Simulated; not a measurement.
LaSb (P-6m2, No. 187): the end point of a relaxation with DFT PBEsol, scalar-relativistic, plane waves, PAW; the starting structure was generated, so it need not be a known form of this composition.

Space group P-6m2 (No. 187). a = 4.420 Å, b = 4.420 Å, c = 4.056 Å, α = 90.00°, β = 90.00°, γ = 120.00°
| atom | site | symmetry | x | y | z |
| --- | --- | --- | --- | --- | --- |
| La | 1a | -6m2 | 0.0000 | 0.0000 | 0.0000 |
| Sb | 1f | -6m2 | 0.6667 | 0.3333 | 0.5000 |

> What will an integrated-DPC-like image along [101] show? Simulated as the projected potential of neutral atoms (B = 0.5 Å²) blurred by a 0.50 Å probe, the thin-sample limit of integrated differential phase contrast. Shot noise was added.

The projected structure repeats with a cell of 2.99 × 4.11 Å, 111°. The brightest columns hold 1 La per repeat; in falling brightness follow 1 Sb (about 85 %). Brightness is counted from the darkest point of the image. The closest visible columns (La and Sb) are 1.28 Å apart in projection. Along the beam the structure repeats every 6.00 Å (by the cell; the image doesn't show it).

```
column  atoms along the beam per repeat  peak brightness
    La                             1 La            100 %
    Sb                             1 Sb             85 %
```

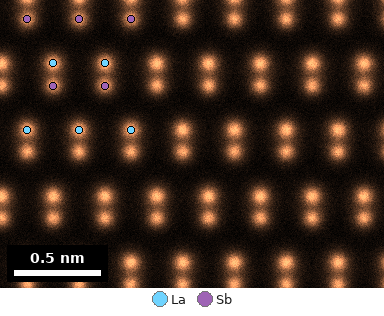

The simulated image, with the columns of the model marked in one corner.

The PBEsol cell relaxation behind this (2 atoms in its input) took 16 s of wall time on 4 threads (processor not recorded). The program was a development build.
